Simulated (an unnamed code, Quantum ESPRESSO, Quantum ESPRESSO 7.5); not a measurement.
## graphene, 1 layer: biaxial strain by an ASE script

How do the band edges of graphene, 1 layer move against the vacuum when the sheet is stretched?

Program: Quantum ESPRESSO 7.5. Level of theory: plane-wave DFT, PBE, GBRV ultrasoft pseudopotentials (geometry by the unnamed code with PAW datasets; geometry under PBE). Results are calculated unless marked as measured.

## 1. Starting point

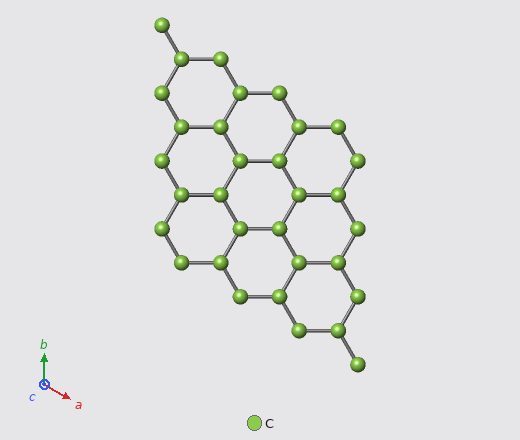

Start, viewed from above; carbon green. 4×4×1 cells are drawn.

The cell holds 2 atoms: 2 C. Its edges and angles: a = 2.467 Å, b = 2.467 Å, c = 15.000 Å, α = 90.0°, β = 90.0°, γ = 120.0°. It derives from C. Vacuum lies along c.

## 2. Geometry from the unnamed code

The geometry comes first, from a plane-wave PAW code, so that the later runs on this slab share one structure.

input.yaml

```yaml
crystal:
  lattice:
    - [2.467, 0.0, 0.0]
    - [-1.2335, 2.1364846711, 0.0]
    - [0.0, 0.0, 15.0]
  atoms:
    - { symbol: C, position: [0.6666666667, 0.3333333333, 0.5] }
    - { symbol: C, position: [0.3333333333, 0.6666666667, 0.5] }
kpoints:
  mp_grid: { grid: [12, 12, 1] }
hamiltonian:
  xc: pbe
scf:
  occupations: { method: fermi_dirac, width: 0.05 }
  convergence: { dr2_threshold: 1.0e-08 }
efield:
  axis: 3
  dipole_correction: true
  ramp_position: 0.97
  ramp_width: 0.04
relax:
  f_tol: 0.01
  cell: { fix: [c, alpha, beta] }
output:
  write_potential: true
  write_density: true
  volumetric_format: npy
```

On the command line:

```
$ dft run input.yaml --threads 2 --pin off --max-ram 4096MiB --backend cpu --events-out ev --progress --plain --runs-dir out
```

Numbers of over 12 decimals in the logs are rounded to 6 here.

Log:

```text
Warning: relax.cell: scf.convergence.dr2_threshold = 1e-8 eV is looser than the 2e-10 eV advised for a relaxation that steers and ends on the stress (1e-10 eV for each atom of the cell: 2). What an SCF threshold leaves in a stress goes as its square root, and in the free energy as the threshold itself, and one threshold admits the most on a small cell: [figures from the program's tests cut] Set scf.convergence.dr2_threshold to 2e-10 eV or tighter. The threshold is an SCF's pass mark: one that does not reach it within its budget of iterations ends unconverged, or closes short of it on a stop that the run arms, and scf.convergence.dr2_threshold's page says what that costs each kind of run
Engine: dft, aarch64-unknown-linux-gnu
Pseudopotentials: kind: paw
Pseudopotential: C, paw, valence charge 4, recommended cutoff 420 eV (normal), C.paw
Functional definition: PBE
  parameter kappa = 0.804
  parameter beta = 0.066725
  exchange = pbe_x(kappa = kappa, mu = beta*pi^2/3)
  correlation = pbe_c(beta = beta)
Crystal: 2 atoms, lattice volume = 79.061 Å³
Basis set: ecut = 420 eV, 1485 PW (Γ), exchange–correlation on 36×36×216 points (8 copies of the dense FFT grid, shifted against one another)
Bands: 8, of which v1, the nominal top of the filled ones, is band 4 counted from 1 (3 counted from 0)
Symmetry: 12 space group operations
k-points: 19 of 144
Non-local potential: C, projectors of the file, l = 0: 2, l = 1: 2, l = 2: 1
PAW form: soft (Blöchl's): semilocal exchange-correlation on the pseudo side does not see the compensation charge
PAW one-centre angular grid: C, 110 points (default); XC on 64 Gauss nodes
Initial density: superposition of atomic densities (neutral atoms: chi_scale 0, normalization atom), corrected by the library's trained network
Initial wavefunctions: pseudopotential atomic-orbital guess
Functional: x = pbe(κ = 0.804, μ = 0.219515), c = pbe(β = 0.066725)
SCF iter   1: F=—  HF=-501.879913 eV  |F-HF|=—  |Δ(HF+E_count)|=         —  Δρ=1.99e-3  dr2=2.78e-3  ethr=1.77e-3  p=0.000 e·Å  D=2.37e-4 V/Å  ΔV_dip=-0.00 eV  dr2_dipole=2.49e-8  V_vac-E_F(+/−)=4.35/4.36 eV  ⟨swp⟩=5.6  Hψ=1158  notcnv=0
efield: sawtooth ramp at fractional position 0.9700 (set: `efield.ramp_position`, or a place that a band, a saddle search or an elastic batch's reference lends), width 0.0400; the density the first Hamiltonian is built on has a dipole p = 0.000 e·Å; the dipole correction subtracts the counter field D = 2.37e-4 V/Å, which shifts the + side's vacuum level by -0.00 eV against the − side's; the planar-averaged density in the ramp window peaks in size at 5.2e-5 e/Å³
preconditioner: auto → LDOS  [metal: Δε(μ)=0.000 eV  Ē_g=16.339 eV  σ=0.050 eV  W_gap=0.00  n_scr=8 (ndim 8)  ℏωp=11.8 eV  f_vac=0.732  D(μ)=0.28/eV (n_scr^D=2)  β→1.0]
SCF iter   2: F=—  HF=-501.879868 eV  |F-HF|=—  |Δ(HF+E_count)|=   4.49e-5  Δρ=4.05e-4  dr2=9.70e-5  ethr=3.47e-5  p=-0.000 e·Å  D=-3.31e-5 V/Å  ΔV_dip=0.00 eV  dr2_dipole=3.37e-9  V_vac-E_F(+/−)=4.23/4.23 eV  ⟨swp⟩=3.5  Hψ=505  notcnv=0
SCF iter   3: F=—  HF=-501.879928 eV  |F-HF|=—  |Δ(HF+E_count)|=   5.96e-5  Δρ=5.59e-5  dr2=1.86e-6  ethr=1.21e-6  p=0.000 e·Å  D=1.72e-5 V/Å  ΔV_dip=-0.00 eV  dr2_dipole=7.67e-10  V_vac-E_F(+/−)=4.25/4.25 eV  ⟨swp⟩=2.1  Hψ=305  notcnv=0
SCF iter   4: F=—  HF=-501.879931 eV  |F-HF|=—  |Δ(HF+E_count)|=   3.17e-6  Δρ=5.11e-6  dr2=1.15e-8  ethr=2.32e-8  p=-0.000 e·Å  D=-8.77e-6 V/Å  ΔV_dip=0.00 eV  dr2_dipole=3.25e-10  V_vac-E_F(+/−)=4.25/4.25 eV  ⟨swp⟩=2.3  Hψ=295  notcnv=0
iter 5 did not close the SCF: its close was put off for the readings that it lacked (scf_convergence_deferred on its scf_iter line)
SCF iter   5: F=-501.879931 eV  HF=-501.879931 eV  |F-HF|=8.89e-9  |Δ(HF+E_count)|=   1.37e-7  Δρ=1.11e-6  dr2=1.11e-9  ethr=1.44e-10  p=0.000 e·Å  D=6.56e-6 V/Å  ΔV_dip=-0.00 eV  dr2_dipole=1.15e-10  V_vac-E_F(+/−)=4.25/4.25 eV  ⟨swp⟩=2.6  Hψ=252  notcnv=0
SCF iter   6: F=-501.879931 eV  HF=-501.879931 eV  |F-HF|=8.46e-10  |Δ(HF+E_count)|=   8.56e-9  Δρ=3.42e-7  dr2=1.68e-10  ethr=1.38e-11  p=-0.000 e·Å  D=-1.78e-6 V/Å  ΔV_dip=0.00 eV  dr2_dipole=2.08e-11  V_vac-E_F(+/−)=4.25/4.25 eV  ⟨swp⟩=5.9  Hψ=784  notcnv=0
SCF 1 converged in 6 iterations: F = -501.879931 eV  dr2 = 1.68e-10
  greatest PAW one-centre occupation: 0.672 electrons in one spin orbital (limit 2), on the C atom at site 1 (counted from 0), in its partial waves of l = 0
relax step   1: F+E_penalty+E_count = -501.87993137 eV  Δ(F+E_penalty+E_count) = +0.000e0 eV  max|allowed force component| = 2.961e-16 eV/Å  Δτ_max = 0.0000 Å  P = -0.026 GPa  Ω = 79.061 Å³  fix = [c, alpha, beta]  reactions: c +0.005 GPa  (6 SCF iters, accepted)
Initial density: handed on by an earlier stage of this run
Initial wavefunctions: pseudopotential atomic-orbital guess (no wavefunctions were taken with the density)
iter 1 solved again at ethr=1.18e-7 eV; its pass at ethr=3.10e-3 eV (dr2=9.45e-6 eV) is discarded
SCF iter   1: F=—  HF=-501.879923 eV  |F-HF|=—  |Δ(HF+E_count)|=         —  Δρ=3.98e-7  dr2=1.71e-10  ethr=1.18e-7  p=-0.000 e·Å  D=-1.78e-6 V/Å  ΔV_dip=0.00 eV  dr2_dipole=2.10e-11  V_vac-E_F(+/−)=4.25/4.25 eV  ⟨swp⟩=3.2  Hψ=1650  notcnv=0
efield: sawtooth ramp at fractional position 0.9700 (set: `efield.ramp_position`, or a place that a band, a saddle search or an elastic batch's reference lends), width 0.0400; the density the first Hamiltonian is built on has a dipole p = -0.000 e·Å; the dipole correction subtracts the counter field D = -1.78e-6 V/Å, which shifts the + side's vacuum level by +0.00 eV against the − side's; the planar-averaged density in the ramp window peaks in size at 7.4e-8 e/Å³
eigensolver tolerance schedule: the retry pair's looser diagonalisation over-reported the residual by 55177.18 of it (diagonalisation noise at an unbounded share of the residual, at the tolerance the schedule requests for it); recorded, not acted on — ethr = c·dr2/N_el stays at c = 1.0e-1
preconditioner: auto → LDOS  [metal: Δε(μ)=0.000 eV  Ē_g=16.291 eV  σ=0.050 eV  W_gap=0.00  n_scr=8 (ndim 8)  ℏωp=11.8 eV  f_vac=0.736  D(μ)=0.28/eV (n_scr^D=2)  β→1.0]
SCF iter   2: F=-501.879931 eV  HF=-501.879931 eV  |F-HF|=3.75e-10  |Δ(HF+E_count)|=   8.01e-6  Δρ=3.39e-7  dr2=1.12e-10  ethr=2.14e-12  p=0.000 e·Å  D=2.64e-6 V/Å  ΔV_dip=-0.00 eV  dr2_dipole=1.28e-11  V_vac-E_F(+/−)=4.25/4.25 eV  ⟨swp⟩=12.2  Hψ=1164  notcnv=0
SCF 2 converged in 2 iterations: F = -501.879931 eV  dr2 = 1.12e-10
relax step   2: F+E_penalty+E_count = -501.87993137 eV  Δ(F+E_penalty+E_count) = -4.127e-11 eV  max|allowed force component| = 2.961e-16 eV/Å  Δτ_max = 0.0000 Å  P = -0.026 GPa  Ω = 79.061 Å³  fix = [c, alpha, beta]  reactions: c +0.005 GPa  stress off target by 4.21e-2 GPa on what of the cell is left free  SCF on the basis re-selected at this cell (its energy is not comparable with the rows above)  (2 SCF iters)
basis re-selected at this cell: Δ(F+E_penalty+E_count) = -4.127e-11 eV, ΔP = -0.000 GPa vs the last step (what re-selecting the basis moved, of the pressure what is left beyond the Pulay correction that the steps carried, after the strain that the cell walked since its last selection, with what the two solves' SCF thresholds leave and, on support functions, any second-order correction that the steps lacked; it is no  [...]
WARN: The input density's exchange-correlation potential varies sharply where the density is thin. Do not read a vacuum level from v_tot or v_xc, or from such a field of the output density. On a cell that repeats whose density bears no net charge and no dipole along the vacuum's axis use v_es (v_loc + v_h of the components); under efield.dipole_correction with no amplitude use v_es + v_field, which holds any external [...]
SCF converged after 2 iterations
Free energy (F): -501.879931 eV
Harris-Foulkes:  -501.879931 eV  (|F-HF|=3.75e-10)
Internal energy: -501.878006 eV  (E = F + TS)
E sigma→0 (E₀):  -501.878969 eV
Entropy (-TS):   -0.001925 eV (-0.963 meV/atom)
Fermi energy:    -1.731861 eV
Dipole field:    D = -0.000005 V/Å  (p = -0.000002 e·Å, saw-weighted, corrected)
Work function:   Φ+ = 4.2480 eV   Φ− = 4.2479 eV
Levels:          The Fermi level and band energies are counted from a zero that moves with the ramp; work functions are not
--- Per-component energies (eV) ---
  E_band       = -87.013903
  E_kinetic    = 181.572674
  E_local      = -2367.503017  (includes V_loc(G=0)·N_el)
  E_nonlocal   = 54.559204
  E_hartree    = 1088.333341
  E_xc         = -95.903923
  E_vxc        = -118.719340  (∫ρ·V_xc dr)
  E_paw        = -198.673921  (= ΣΔE_a)
  E_vpaw       = -13.590031  (= ΣTr[D̂ρ^β])
  E_aug_tail   = 0.000015  (compensation charges beyond the density's cutoff)
  E_efield     = 0.000000  (sawtooth field / dipole correction)
  E_vefield    = 0.000006  (∫n·V_field dr)
  E_ewald      = 835.737621
  E_smearing   = -0.001925  (= −TS)
  E_closure    = -0.000000  (closes the sum)
  Σ components = -501.879931   (vs F -501.879931, Δ=0.00e0)
--- Forces (eV/Å), atoms counted from 1 ---
  atom   1  C     -0.00000000     0.00000000     0.00001337
  atom   2  C      0.00000000    -0.00000000     0.00001337
  max |Σ_I F_I| component: 2.67e-5 eV/Å
--- Stress (GPa, compression-positive) ---
       -0.042106       0.000000       0.000000
        0.000000      -0.042106       0.000000
       -0.000000       0.000000       0.005307
  P = ⅓ Tr σ = -0.0263 GPa (-0.263 kbar)
--- Band table (eV; the first three rows and the last of 19) ---
  k-point 0: bands = ["-21.2451", "-9.3448", "-4.7807", "-4.7807", "1.5179", "2.4145", "2.9573", "4.8144"]
  k-point 1: bands = ["-21.0814", "-9.1490", "-5.4324", "-5.1192", "1.7405", "2.6390", "3.1840", "5.0374"]
  k-point 2: bands = ["-20.5920", "-8.5667", "-7.0703", "-5.9121", "2.4085", "3.3110", "3.8640", "5.7032"]
  k-point 18: bands = ["-14.3343", "-14.3343", "-12.2923", "-1.7319", "-1.7319", "8.8805", "11.1309", "11.1309"]
--- Relaxed structure (1 steps of the walk, 1 accepted, 1 SCFs on fresh bases) ---
  F+E_penalty+E_count = -501.87993137 eV   max|allowed force component| = 2.961e-16 eV/Å   (the final SCF, on the basis selected at the relaxed cell)
  cell:  # Å, volume = 79.0606 Å³
    - [2.467000, 0.0, 0.0]
    - [-1.233500, 2.136485, 0.0]
    - [0.0, 0.0, 15.0]
  atoms:
    - { symbol: C, position: [0.666667, 0.333333, 0.5] }
    - { symbol: C, position: [0.333333, 0.666667, 0.5] }
```

Wall time 1.2 s (2 threads of Arm Neoverse V2, shared host); peak memory 0.37 GiB; 2.3 s of CPU time.

Little changed from the start: no atom moved by 0.005 Å and no cell edge by 0.1 %.

This step gave:

| Item | Value |
| --- | --- |
| free energy | -501.8799 eV |
| energy at zero smearing | -501.8790 eV |
| smearing term TS | 0.001925 eV |
| Fermi energy | -1.732 eV |
| symmetry operations | 12 |
| work function of the upper face | 4.248 eV |
| work function of the lower face | 4.248 eV |
| dipole along the normal | -2.18e-6 e·Å |

(Part 1 of 2 ends here.)

[Logs are printed without paths, hosts, clocks, repeated set-up lines and the standing remarks that a program may print on its own settings, such as how far it seeks lower states.]

[Hosts, paths, dates, database ids (printed as entryN), source tags and the programs' standing remarks are cut or masked in the printed files.]

[Maps of the electrostatic potential energy from the unnamed code leave out the sawtooth potential of an applied field or a dipole correction, so their vacuum need not be flat; planar profiles and work functions include it.]
